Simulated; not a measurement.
# GaAs: geometry relaxation (part 2 of 3)

GaAs (4 atoms in the cell); DFT r2SCAN, scalar-relativistic, plane waves, PAW, no spin polarisation; cutoff 500 eV, 4×4×6 k-mesh, Gaussian smearing of 0.1 eV. The structure was made by swapping elements on the sites of another compound; it need not be a known phase. It belongs to a series of runs on one base structure; here: CrB type (Cmcm, No. 63).

Geometry of the input (Å; fractional positions):
```
2.0512  -6.6329  0.0000
2.0512  6.6329  0.0000
0.0000  0.0000  3.1544
Ga 0.8220  0.1780  0.2500
Ga 0.1780  0.8220  0.7500
As 0.6252  0.3748  0.2500
As 0.3748  0.6252  0.7500
```

What the program printed, continued:
```
Crystal: 4 atoms, lattice volume = 86.464 Å³
Basis set: ecut = 500 eV, 2219 PW (Γ), exchange–correlation on 216×216×96 points (64 copies of the dense FFT grid, shifted against one another)
iter 1 solved again at ethr=5.06e-5 eV; its pass at ethr=3.10e-3 eV (dr2=2.84e-2 eV) is discarded
SCF iter   1: F=-17309.429605 eV  HF=-17309.384942 eV  |F-HF|=4.47e-2  |Δ(HF+E_count)|=         —  Δρ=5.65e-3  dr2=2.81e-2  dr2_τ=2.93e-2  ethr=5.06e-5  ⟨swp⟩=2.0  Hψ=6800  notcnv=0
preconditioner: auto → LDOS  [metal: Δε(μ)=0.057 eV  Ē_g=15.038 eV  σ=0.100 eV  W_gap=0.31  n_scr=22 (ndim 8)  ℏωp=24.0 eV  f_vac=0.109  D(μ)=1.70/eV (n_scr^D=10)  β→1.0]
SCF iter   2: F=-17309.416660 eV  HF=-17309.461203 eV  |F-HF|=4.45e-2  |Δ(HF+E_count)|=   7.63e-2  Δρ=4.00e-3  dr2=5.31e-2  dr2_τ=3.12e-4  ethr=5.03e-5  ⟨swp⟩=3.5  Hψ=2345  notcnv=0
SCF iter   3: F=-17309.449115 eV  HF=-17309.449178 eV  |F-HF|=6.28e-5  |Δ(HF+E_count)|=   1.20e-2  Δρ=1.06e-3  dr2=9.68e-4  dr2_τ=6.90e-6  ethr=5.03e-5  ⟨swp⟩=3.8  Hψ=2213  notcnv=0
SCF iter   4: F=-17309.449306 eV  HF=-17309.449311 eV  |F-HF|=4.66e-6  |Δ(HF+E_count)|=   1.33e-4  Δρ=1.73e-4  dr2=2.70e-5  dr2_τ=1.03e-6  ethr=1.73e-6  ⟨swp⟩=2.4  Hψ=1865  notcnv=0  defer=1
SCF iter   5: F=-17309.449312 eV  HF=-17309.449319 eV  |F-HF|=6.69e-6  |Δ(HF+E_count)|=   8.18e-6  Δρ=8.76e-5  dr2=4.33e-6  dr2_τ=6.28e-8  ethr=4.82e-8  ⟨swp⟩=3.1  Hψ=2335  notcnv=0  defer=1
SCF iter   6: F=-17309.449316 eV  HF=-17309.449317 eV  |F-HF|=1.44e-6  |Δ(HF+E_count)|=   1.74e-6  Δρ=3.58e-5  dr2=1.00e-6  dr2_τ=1.70e-8  ethr=7.74e-9  ⟨swp⟩=3.0  Hψ=2107  notcnv=0  defer=1
SCF iter   7: F=-17309.449317 eV  HF=-17309.449317 eV  |F-HF|=1.50e-8  |Δ(HF+E_count)|=   3.31e-7  Δρ=7.85e-6  dr2=3.63e-8  dr2_τ=1.05e-9  ethr=7.14e-10  ⟨swp⟩=9.5  Hψ=5814  notcnv=0
SCF 6 converged in 7 iterations: F = -17309.449317 eV  dr2 = 3.63e-8
relax step   6: F+E_penalty+E_count = -17309.44931703 eV  Δ(F+E_penalty+E_count) = -4.599e-3 eV  max|allowed force component| = 1.488e-1 eV/Å  Δτ_max = 0.0658 Å  P = +1.256 GPa  Ω = 86.464 Å³  energy of the carried Pulay correction = -1.539e-4 eV  (7 SCF iters, dr2 threshold 4.00e-7 eV, accepted)
Crystal: 4 atoms, lattice volume = 87.143 Å³
iter 1 solved again at ethr=1.42e-5 eV; its pass at ethr=3.10e-3 eV (dr2=7.96e-3 eV) is discarded
SCF iter   1: F=-17309.456231 eV  HF=-17309.444732 eV  |F-HF|=1.15e-2  |Δ(HF+E_count)|=         —  Δρ=3.29e-3  dr2=8.18e-3  dr2_τ=9.51e-3  ethr=1.42e-5  ⟨swp⟩=3.0  Hψ=6578  notcnv=0
preconditioner: auto → LDOS  [metal: Δε(μ)=0.090 eV  Ē_g=15.009 eV  σ=0.100 eV  W_gap=0.46  n_scr=22 (ndim 8)  ℏωp=23.9 eV  f_vac=0.106  D(μ)=1.54/eV (n_scr^D=4)  β→1.0]
SCF iter   2: F=-17309.453080 eV  HF=-17309.467188 eV  |F-HF|=1.41e-2  |Δ(HF+E_count)|=   2.25e-2  Δρ=2.40e-3  dr2=1.75e-2  dr2_τ=1.02e-4  ethr=1.42e-5  ⟨swp⟩=3.3  Hψ=2444  notcnv=0
SCF iter   3: F=-17309.462841 eV  HF=-17309.463496 eV  |F-HF|=6.55e-4  |Δ(HF+E_count)|=   3.69e-3  Δρ=9.79e-4  dr2=1.38e-3  dr2_τ=1.51e-6  ethr=1.42e-5  ⟨swp⟩=2.7  Hψ=1892  notcnv=0
SCF iter   4: F=-17309.463285 eV  HF=-17309.463368 eV  |F-HF|=8.24e-5  |Δ(HF+E_count)|=   1.28e-4  Δρ=3.06e-4  dr2=8.66e-5  dr2_τ=3.13e-6  ethr=2.47e-6  ⟨swp⟩=3.2  Hψ=2144  notcnv=0
SCF iter   5: F=-17309.463323 eV  HF=-17309.463339 eV  |F-HF|=1.61e-5  |Δ(HF+E_count)|=   2.88e-5  Δρ=1.40e-4  dr2=9.82e-6  dr2_τ=1.27e-7  ethr=1.55e-7  ⟨swp⟩=3.0  Hψ=2040  notcnv=0
SCF iter   6: F=-17309.463333 eV  HF=-17309.463333 eV  |F-HF|=2.43e-7  |Δ(HF+E_count)|=   5.90e-6  Δρ=3.27e-5  dr2=8.82e-7  dr2_τ=1.47e-8  ethr=1.75e-8  ⟨swp⟩=3.2  Hψ=2260  notcnv=0
SCF iter   7: F=-17309.463334 eV  HF=-17309.463334 eV  |F-HF|=3.66e-9  |Δ(HF+E_count)|=   6.81e-7  Δρ=1.02e-5  dr2=9.75e-8  dr2_τ=8.72e-10  ethr=7.14e-10  ⟨swp⟩=9.1  Hψ=5601  notcnv=0
SCF 7 converged in 7 iterations: F = -17309.463334 eV  dr2 = 9.75e-8
relax step   7: F+E_penalty+E_count = -17309.46333371 eV  Δ(F+E_penalty+E_count) = -1.402e-2 eV  max|allowed force component| = 5.011e-2 eV/Å  Δτ_max = 0.0264 Å  P = +0.298 GPa  Ω = 87.143 Å³  energy of the carried Pulay correction = -3.188e-4 eV  (7 SCF iters, dr2 threshold 4.00e-7 eV, accepted)
Crystal: 4 atoms, lattice volume = 88.657 Å³
Basis set: ecut = 500 eV, 2263 PW (Γ), exchange–correlation on 216×216×96 points (64 copies of the dense FFT grid, shifted against one another)
iter 1 solved again at ethr=5.91e-6 eV; its pass at ethr=3.10e-3 eV (dr2=3.31e-3 eV) is discarded
SCF iter   1: F=-17309.460814 eV  HF=-17309.455633 eV  |F-HF|=5.18e-3  |Δ(HF+E_count)|=         —  Δρ=1.50e-3  dr2=3.12e-3  dr2_τ=2.66e-3  ethr=5.91e-6  ⟨swp⟩=3.0  Hψ=6384  notcnv=0
preconditioner: auto → LDOS  [metal: Δε(μ)=0.099 eV  Ē_g=14.943 eV  σ=0.100 eV  W_gap=0.47  n_scr=30 (ndim 8)  ℏωp=23.7 eV  f_vac=0.118  D(μ)=1.59/eV (n_scr^D=4)  β→1.0]
SCF iter   2: F=-17309.462027 eV  HF=-17309.463733 eV  |F-HF|=1.71e-3  |Δ(HF+E_count)|=   8.10e-3  Δρ=8.55e-4  dr2=2.07e-3  dr2_τ=2.02e-5  ethr=5.57e-6  ⟨swp⟩=3.5  Hψ=2511  notcnv=0
SCF iter   3: F=-17309.463239 eV  HF=-17309.463302 eV  |F-HF|=6.25e-5  |Δ(HF+E_count)|=   4.32e-4  Δρ=2.85e-4  dr2=1.21e-4  dr2_τ=1.25e-6  ethr=3.69e-6  ⟨swp⟩=3.0  Hψ=1795  notcnv=0
SCF iter   4: F=-17309.463264 eV  HF=-17309.463272 eV  |F-HF|=7.30e-6  |Δ(HF+E_count)|=   3.02e-5  Δρ=1.26e-4  dr2=2.22e-5  dr2_τ=1.43e-7  ethr=2.16e-7  ⟨swp⟩=3.0  Hψ=1783  notcnv=0
SCF iter   5: F=-17309.463273 eV  HF=-17309.463274 eV  |F-HF|=7.80e-7  |Δ(HF+E_count)|=   2.01e-6  Δρ=3.34e-5  dr2=9.67e-7  dr2_τ=1.80e-8  ethr=3.96e-8  ⟨swp⟩=2.2  Hψ=1604  notcnv=0
SCF iter   6: F=-17309.463273 eV  HF=-17309.463273 eV  |F-HF|=1.65e-7  |Δ(HF+E_count)|=   1.21e-7  Δρ=1.39e-5  dr2=8.64e-8  dr2_τ=2.12e-9  ethr=7.14e-10  ⟨swp⟩=9.3  Hψ=5954  notcnv=0
SCF 8 converged in 6 iterations: F = -17309.463273 eV  dr2 = 8.64e-8
relax step   8: F+E_penalty+E_count = -17309.46327332 eV  Δ(F+E_penalty+E_count) = +6.039e-5 eV  max|allowed force component| = 2.328e-2 eV/Å  Δτ_max = 0.0200 Å  P = -0.357 GPa  Ω = 88.657 Å³  energy of the carried Pulay correction = -6.819e-4 eV  (6 SCF iters, dr2 threshold 4.00e-7 eV, accepted)
Crystal: 4 atoms, lattice volume = 87.890 Å³
Basis set: ecut = 500 eV, 2247 PW (Γ), exchange–correlation on 216×216×96 points (64 copies of the dense FFT grid, shifted against one another)
iter 1 solved again at ethr=6.86e-6 eV; its pass at ethr=3.10e-3 eV (dr2=3.84e-3 eV) is discarded
SCF iter   1: F=-17309.461512 eV  HF=-17309.461616 eV  |F-HF|=1.04e-4  |Δ(HF+E_count)|=         —  Δρ=1.36e-3  dr2=3.35e-3  dr2_τ=1.47e-3  ethr=6.86e-6  ⟨swp⟩=3.1  Hψ=5815  notcnv=0
preconditioner: auto → LDOS  [metal: Δε(μ)=0.097 eV  Ē_g=14.990 eV  σ=0.100 eV  W_gap=0.48  n_scr=22 (ndim 8)  ℏωp=23.8 eV  f_vac=0.114  D(μ)=1.52/eV (n_scr^D=4)  β→1.0]
SCF iter   2: F=-17309.460461 eV  HF=-17309.465311 eV  |F-HF|=4.85e-3  |Δ(HF+E_count)|=   3.69e-3  Δρ=1.24e-3  dr2=5.73e-3  dr2_τ=2.93e-5  ethr=5.99e-6  ⟨swp⟩=4.0  Hψ=2664  notcnv=0
SCF iter   3: F=-17309.463804 eV  HF=-17309.464132 eV  |F-HF|=3.28e-4  |Δ(HF+E_count)|=   1.18e-3  Δρ=4.46e-4  dr2=4.76e-4  dr2_τ=7.27e-7  ethr=5.99e-6  ⟨swp⟩=2.1  Hψ=1222  notcnv=0
SCF iter   4: F=-17309.464097 eV  HF=-17309.464145 eV  |F-HF|=4.76e-5  |Δ(HF+E_count)|=   1.33e-5  Δρ=2.14e-4  dr2=6.20e-5  dr2_τ=2.72e-6  ethr=8.50e-7  ⟨swp⟩=3.2  Hψ=2309  notcnv=0
SCF iter   5: F=-17309.464111 eV  HF=-17309.464118 eV  |F-HF|=6.86e-6  |Δ(HF+E_count)|=   2.71e-5  Δρ=8.82e-5  dr2=9.39e-6  dr2_τ=1.50e-7  ethr=1.11e-7  ⟨swp⟩=2.6  Hψ=1488  notcnv=0
SCF iter   6: F=-17309.464116 eV  HF=-17309.464116 eV  |F-HF|=3.89e-7  |Δ(HF+E_count)|=   1.79e-6  Δρ=1.92e-5  dr2=1.70e-7  dr2_τ=3.23e-9  ethr=7.14e-10  ⟨swp⟩=7.4  Hψ=6850  notcnv=0
SCF 9 converged in 6 iterations: F = -17309.464116 eV  dr2 = 1.70e-7
relax step   9: F+E_penalty+E_count = -17309.46411584 eV  Δ(F+E_penalty+E_count) = -8.425e-4 eV  max|allowed force component| = 2.224e-2 eV/Å  Δτ_max = 0.0107 Å  P = +0.124 GPa  Ω = 87.890 Å³  energy of the carried Pulay correction = -4.988e-4 eV  (6 SCF iters, dr2 threshold 4.00e-7 eV, accepted)
Crystal: 4 atoms, lattice volume = 88.110 Å³
Basis set: ecut = 500 eV, 2251 PW (Γ), exchange–correlation on 216×216×96 points (64 copies of the dense FFT grid, shifted against one another)
iter 1 solved again at ethr=8.50e-7 eV; its pass at ethr=3.10e-3 eV (dr2=4.76e-4 eV) is discarded
SCF iter   1: F=-17309.464136 eV  HF=-17309.463999 eV  |F-HF|=1.37e-4  |Δ(HF+E_count)|=         —  Δρ=5.16e-4  dr2=4.02e-4  dr2_τ=2.48e-4  ethr=8.50e-7  ⟨swp⟩=3.0  Hψ=5875  notcnv=0
preconditioner: auto → LDOS  [metal: Δε(μ)=0.070 eV  Ē_g=14.973 eV  σ=0.100 eV  W_gap=0.37  n_scr=30 (ndim 8)  ℏωp=23.7 eV  f_vac=0.116  D(μ)=1.60/eV (n_scr^D=4)  β→1.0]
SCF iter   2: F=-17309.464025 eV  HF=-17309.464572 eV  |F-HF|=5.46e-4  |Δ(HF+E_count)|=   5.73e-4  Δρ=4.27e-4  dr2=6.53e-4  dr2_τ=3.36e-6  ethr=7.18e-7  ⟨swp⟩=3.9  Hψ=2577  notcnv=0
SCF iter   3: F=-17309.464429 eV  HF=-17309.464435 eV  |F-HF|=6.20e-6  |Δ(HF+E_count)|=   1.36e-4  Δρ=1.19e-4  dr2=1.85e-5  dr2_τ=9.88e-8  ethr=7.18e-7  ⟨swp⟩=2.9  Hψ=1604  notcnv=0
SCF iter   4: F=-17309.464427 eV  HF=-17309.464428 eV  |F-HF|=7.35e-7  |Δ(HF+E_count)|=   7.72e-6  Δρ=1.95e-5  dr2=7.75e-7  dr2_τ=1.56e-8  ethr=3.30e-8  ⟨swp⟩=2.9  Hψ=1929  notcnv=0
SCF iter   5: F=-17309.464428 eV  HF=-17309.464428 eV  |F-HF|=1.35e-7  |Δ(HF+E_count)|=   5.38e-8  Δρ=1.33e-5  dr2=1.56e-7  dr2_τ=1.12e-9  ethr=7.14e-10  ⟨swp⟩=9.0  Hψ=5897  notcnv=0
SCF 10 converged in 5 iterations: F = -17309.464428 eV  dr2 = 1.56e-7
relax step  10: F+E_penalty+E_count = -17309.46442759 eV  Δ(F+E_penalty+E_count) = -3.117e-4 eV  max|allowed force component| = 6.517e-3 eV/Å  Δτ_max = 0.0058 Å  P = +0.048 GPa  Ω = 88.110 Å³  energy of the carried Pulay correction = -5.513e-4 eV  (5 SCF iters, dr2 threshold 4.00e-7 eV, accepted)
Basis set: ecut = 500 eV, 2251 PW (Γ), exchange–correlation on 216×216×108 points (64 copies of the dense FFT grid, shifted against one another)
Initial wavefunctions: pseudopotential atomic-orbital guess (no wavefunctions were taken with the density)
iter 1 solved again at ethr=1.52e-7 eV; its pass at ethr=3.10e-3 eV (dr2=8.51e-5 eV) is discarded
SCF iter   1: F=-17309.467372 eV  HF=-17309.465854 eV  |F-HF|=1.52e-3  |Δ(HF+E_count)|=         —  Δρ=5.88e-4  dr2=1.21e-5  dr2_τ=1.68e-5  ethr=1.52e-7  ⟨swp⟩=2.7  Hψ=5915  notcnv=0
preconditioner: auto → LDOS  [metal: Δε(μ)=0.068 eV  Ē_g=14.978 eV  σ=0.100 eV  W_gap=0.36  n_scr=30 (ndim 8)  ℏωp=23.7 eV  f_vac=0.116  D(μ)=1.61/eV (n_scr^D=4)  β→1.0]
SCF iter   2: F=-17309.467375 eV  HF=-17309.467385 eV  |F-HF|=1.03e-5  |Δ(HF+E_count)|=   1.53e-3  Δρ=8.19e-5  dr2=2.77e-6  dr2_τ=5.01e-8  ethr=2.16e-8  ⟨swp⟩=2.0  Hψ=1848  notcnv=0
SCF iter   3: F=-17309.467382 eV  HF=-17309.467385 eV  |F-HF|=3.41e-6  |Δ(HF+E_count)|=   4.51e-7  Δρ=5.00e-5  dr2=1.52e-6  dr2_τ=6.13e-8  ethr=4.95e-9  ⟨swp⟩=2.0  Hψ=1734  notcnv=0
SCF iter   4: F=-17309.467384 eV  HF=-17309.467385 eV  |F-HF|=3.80e-7  |Δ(HF+E_count)|=   5.24e-7  Δρ=1.54e-5  dr2=1.33e-7  dr2_τ=4.55e-9  ethr=2.72e-9  ⟨swp⟩=2.0  Hψ=1450  notcnv=0
SCF iter   5: F=-17309.467385 eV  HF=-17309.467385 eV  |F-HF|=1.53e-8  |Δ(HF+E_count)|=   9.25e-8  Δρ=3.15e-6  dr2=1.02e-8  dr2_τ=2.48e-10  ethr=2.38e-10  ⟨swp⟩=2.0  Hψ=1733  notcnv=0
SCF iter   6: F=-17309.467385 eV  HF=-17309.467385 eV  |F-HF|=5.09e-11  |Δ(HF+E_count)|=   1.59e-9  Δρ=5.73e-7  dr2=1.92e-10  dr2_τ=1.49e-11  ethr=4.57e-12  ⟨swp⟩=5.5  Hψ=3472  notcnv=0
SCF 11 converged in 6 iterations: F = -17309.467385 eV  dr2 = 1.92e-10
relax step  11: F+E_penalty+E_count = -17309.46738477 eV  Δ(F+E_penalty+E_count) = -2.957e-3 eV  max|allowed force component| = 6.430e-3 eV/Å  Δτ_max = 0.0000 Å  P = +0.055 GPa  Ω = 88.110 Å³  stress off target by 2.17e-1 GPa  SCF on the basis re-selected at this cell (its energy is not comparable with the rows above)  (6 SCF iters)
```

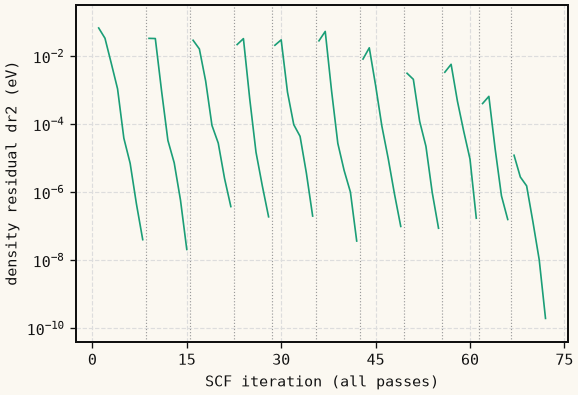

**Figure 1.** Convergence of the self-consistent field: density residual dr2 against the SCF iteration. The dotted lines part the SCF passes of the relaxation: geometry steps, rejected trials and re-solves on a re-selected basis. The 11 passes take 5 to 8 iterations each, 72 in all.

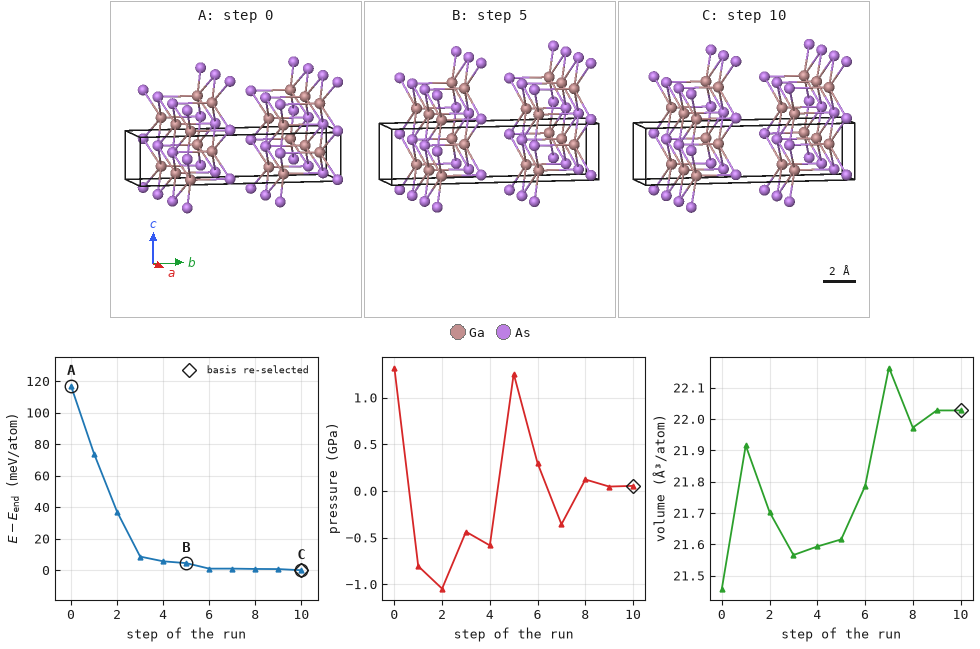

**Figure 2.** Frames of the relaxation (ball-and-stick view of the cell 2 times as large as that of the calculation, set on its symmetry axes, repeated 2 × 1 × 2, with bonded neighbours outside it, seen slightly off an axis) above the curves, on which the letters mark them (the first geometry is step 0 here and step 1 in the log).

Run time: a run of the r2SCAN cell relaxation behind this (4 atoms in its input) took 2.8 min of wall time on one thread of Arm Neoverse V2, with a peak memory of 0.77 GiB. The command was `dft run input.yaml --threads 1 --pin off --max-ram 3072MiB --backend cpu --events-out ev --progress --plain --runs-dir out`. The host was shared, and the program was a development build.
